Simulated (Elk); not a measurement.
**Pt: optical-spectrum calculation (part 2 of 2)**

The same run, continued: Pt (Fm-3m, 1 atom in the cell); DFT, LDA (Perdew-Wang), all-electron APW+lo, Dirac cores, scalar-relativistic bands, no spin polarisation (Elk 11.2.3 (patched build)); R·Gmax 7.5, 19×19×19 k-mesh. The structure was built on a prototype by a generator; it need not be a known phase. It belongs to a series of runs on one base structure; here: fcc, speed of light scaled by 1.

Geometry of the input (Å; fractional positions):
```
0.0000  1.9474  1.9474
1.9474  0.0000  1.9474
1.9474  1.9474  0.0000
Pt 0.0000  0.0000  0.0000
```

## INFO.OUT, continued
```
Muffin-tin radius times maximum |G+k| :    7.500000000
 using average radius
Maximum |G+k| for APW functions       :    3.125000000
Maximum (1/2)|G+k|²                   :    4.882812500
Maximum |G| for potential and density :    14.00000000
Constant for pseudocharge density :    8
 order of it for each species :   15
 order of it for pair densities of each species (exact exchange by exxq0 0: 15) :   11
Radial integration step length :    4

G-vector grid sizes :     24    24    24
Number of G-vectors :     4645

Maximum angular momentum used for
 APW functions            :    8
 outer part of muffin-tin :    6
 inner part of muffin-tin :    3

Total nuclear charge    :   -78.00000000
Total core charge       :    48.00000000
Total valence charge    :    30.00000000
Total excess charge     :    0.000000000
Total electronic charge :    78.00000000

Effective Wigner radius, rₛ :   0.6731801396

Number of empty states         :     10
Total number of valence states :     26
Total number of core states    :     48

Third-order local-orbitals added for an l without core states : T
Total number of local-orbitals :     38

Exchange-correlation functional :      3     0     0
 Perdew-Wang/Ceperley-Alder, Phys. Rev. B 45, 13244 (1992)
 gradient requirement :    0
 local density approximation (LDA)

Smearing type :    3
 Fermi-Dirac
Smearing width :   0.3000000000E-02
Effective electronic temperature (K) :    947.3250744

Mixing type :    3
 Broyden mixing, J. Phys. A: Math. Gen. 17, L317 (1984)

Kohn-Sham potential initialised from atomic data

┌──────────────────────────────┐
│ Self-consistent loop started │
└──────────────────────────────┘

┌─────────────────┐
│ Loop number : 1 │
└─────────────────┘

Energies :
 Fermi                       :     0.29321757286139
 sum of occupied eigenvalues :     -11327.692506264
 electron kinetic            :      21084.399219537
 core electron kinetic       :      20265.349367844
 Coulomb                     :     -39174.620113741
 Coulomb potential           :     -31955.315992445
 nuclear-nuclear             :     -1894.9879635866
 electron-nuclear            :     -42651.628964011
 Hartree                     :      5371.9968138560
 Madelung                    :     -23196.962117519
 xc potential                :     -456.77573335516
 exchange                    :     -338.46561063200
 correlation                 :     -8.1527102834113
 electron entropic           :    -0.12348523806589E-02
 total energy                :     -18436.840449973

Charges :
 core                        :    48.00000000
 valence                     :    30.00000000
 interstitial                :    1.990384102
 muffin-tins (core leakage)
  species : 1 (Pt)
   atom 1                    :    76.00961590     (  0.1379314532E-02)
 total in muffin-tins        :    76.00961590
 total calculated charge     :    77.99822057
 total charge                :    78.00000000
 error                       :   0.1779429070E-02

┌─────────────────┐
│ Loop number : 2 │
└─────────────────┘

Energies :
 Fermi                       :     0.29425517469918
 sum of occupied eigenvalues :     -11327.718450433
 electron kinetic            :      21084.369775486
 core electron kinetic       :      20265.345023191
 Coulomb                     :     -39174.810413623
 Coulomb potential           :     -31955.196936749
 nuclear-nuclear             :     -1894.9879635866
 electron-nuclear            :     -42652.137392659
 Hartree                     :      5372.3149426230
 Madelung                    :     -23197.211945248
 xc potential                :     -456.89128916968
 exchange                    :     -338.47406098477
 correlation                 :     -8.1528989263701
 electron entropic           :    -0.12366962900013E-02
 total energy                :     -18437.068834745

Charges :
 core                        :    48.00000000
 valence                     :    30.00000000
 interstitial                :    1.986877534
 muffin-tins (core leakage)
  species : 1 (Pt)
   atom 1                    :    76.01312247     (  0.1376627946E-02)
 total in muffin-tins        :    76.01312247
 total calculated charge     :    77.99822357
 total charge                :    78.00000000
 error                       :   0.1776429751E-02

RMS change in Kohn-Sham potential (target) :   0.1186558677     (  0.1000000000E-05)
Absolute change in total energy (target)   :   0.2283847723     (  0.1000000000E-04)

[... loops left out ...]

┌──────────────────┐
│ Loop number : 17 │
└──────────────────┘

Energies :
 Fermi                       :     0.46026752529401
 sum of occupied eigenvalues :     -11318.229053658
 electron kinetic            :      21092.066866763
 core electron kinetic       :      20266.771868386
 Coulomb                     :     -39181.534506907
 Coulomb potential           :     -31949.680535165
 nuclear-nuclear             :     -1894.9879635866
 electron-nuclear            :     -42671.585463929
 Hartree                     :      5385.0389206093
 Madelung                    :     -23206.694239324
 xc potential                :     -460.61538525543
 exchange                    :     -338.80532149814
 correlation                 :     -8.1610880609956
 electron entropic           :    -0.13545859060795E-02
 total energy                :     -18436.435404289

Charges :
 core                        :    48.00000000
 valence                     :    30.00000000
 interstitial                :    1.820913335
 muffin-tins (core leakage)
  species : 1 (Pt)
   atom 1                    :    76.17908666     (  0.1254975310E-02)
 total in muffin-tins        :    76.17908666
 total calculated charge     :    77.99835745
 total charge                :    78.00000000
 error                       :   0.1642550613E-02

RMS change in Kohn-Sham potential (target) :   0.1119624637E-07 (  0.1000000000E-05)
Absolute change in total energy (target)   :   0.2542059519E-05 (  0.1000000000E-04)

Convergence targets achieved

┌──────────────────┐
│ Loop number : 18 │
└──────────────────┘

Energies :
 Fermi                       :     0.46026752005207
 sum of occupied eigenvalues :     -11318.229054089
 electron kinetic            :      21092.066866373
 core electron kinetic       :      20266.771868163
 Coulomb                     :     -39181.534506929
 Coulomb potential           :     -31949.680535203
 nuclear-nuclear             :     -1894.9879635866
 electron-nuclear            :     -42671.585463931
 Hartree                     :      5385.0389205882
 Madelung                    :     -23206.694239328
 xc potential                :     -460.61538525837
 exchange                    :     -338.80532149739
 correlation                 :     -8.1610880610305
 electron entropic           :    -0.13545859031586E-02
 total energy                :     -18436.435404701

Charges :
 core                        :    48.00000000
 valence                     :    30.00000000
 interstitial                :    1.820913331
 muffin-tins (core leakage)
  species : 1 (Pt)
   atom 1                    :    76.17908667     (  0.1254975313E-02)
 total in muffin-tins        :    76.17908667
 total calculated charge     :    77.99835745
 total charge                :    78.00000000
 error                       :   0.1642550619E-02

┌──────────────────────────────┐
│ Self-consistent loop stopped │
└──────────────────────────────┘

Warning : core states of species 1 leak from the muffin-tin :   0.1254975313E-02

Wrote STATE.OUT
```

## File EVALCORE.OUT
```
Species :    1 (Pt), atom :    1
 n =  1, l =  0, k =  1 :   -2875.156139
 n =  2, l =  0, k =  1 :   -504.2989448
 n =  2, l =  1, k =  1 :   -483.4159040
 n =  2, l =  1, k =  2 :   -419.9344472
 n =  3, l =  0, k =  1 :   -118.0025873
 n =  3, l =  1, k =  1 :   -108.6194240
 n =  3, l =  1, k =  2 :   -94.66672066
 n =  3, l =  2, k =  2 :   -79.00808945
 n =  3, l =  2, k =  3 :   -75.99858600
 n =  4, l =  0, k =  1 :   -24.88392216
 n =  4, l =  1, k =  1 :   -20.90561788
 n =  4, l =  1, k =  2 :   -17.57315539
 n =  4, l =  2, k =  2 :   -11.04939138
 n =  4, l =  2, k =  3 :   -10.42963783
 n =  5, l =  0, k =  1 :   -3.168123040
```

## File LINENGY.OUT
```
Species : 1 (Pt), atom : 1
 APW functions :
  l = 0, energy derivative = 0 :   0.1500000000
  l = 1, energy derivative = 0 :   0.1500000000
  l = 2, energy derivative = 0 :   0.1500000000
  l = 3, energy derivative = 0 :   0.1500000000
  l = 4, energy derivative = 0 :   0.1500000000
  l = 5, energy derivative = 0 :   0.1500000000
  l = 6, energy derivative = 0 :   0.1500000000
  l = 7, energy derivative = 0 :   0.1500000000
  l = 8, energy derivative = 0 :   0.1500000000
 local-orbital functions :
  l.o. = 1, l = 0, energy derivative = 0 :   0.1500000000
  l.o. = 1, l = 0, energy derivative = 1 :   0.1500000000
  l.o. = 2, l = 1, energy derivative = 0 :   0.1500000000
  l.o. = 2, l = 1, energy derivative = 1 :   0.1500000000
  l.o. = 3, l = 2, energy derivative = 0 :   0.1500000000
  l.o. = 3, l = 2, energy derivative = 1 :   0.1500000000
  l.o. = 4, l = 3, energy derivative = 0 :   0.1500000000
  l.o. = 4, l = 3, energy derivative = 1 :   0.1500000000
  l.o. = 5, l = 3, energy derivative = 0 :   0.1500000000
  l.o. = 5, l = 3, energy derivative = 0 :   -2.011530368
  l.o. = 6, l = 1, energy derivative = 0 :   0.1500000000
  l.o. = 6, l = 1, energy derivative = 0 :   -1.479091798
  l.o. = 7, l = 2, energy derivative = 0 :   0.1500000000
  l.o. = 7, l = 2, energy derivative = 0 :   0.4349530462
  l.o. = 8, l = 3, energy derivative = 0 :   0.1500000000
  l.o. = 8, l = 3, energy derivative = 1 :   0.1500000000
  l.o. = 8, l = 3, energy derivative = 2 :   0.1500000000
```

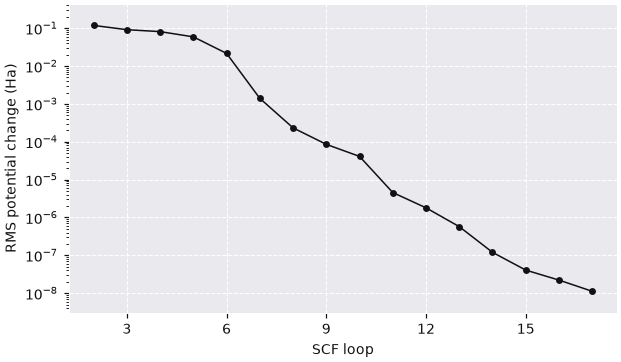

Figure 1. Convergence of the self-consistent field: RMS potential change against the SCF loop. The residual falls at every step.

The Elk run behind this took 39 s on one thread of Intel Xeon 6975P-C (Granite Rapids). The command was `OMP_NUM_THREADS=1 elk`. The host was shared, so the time is rough.
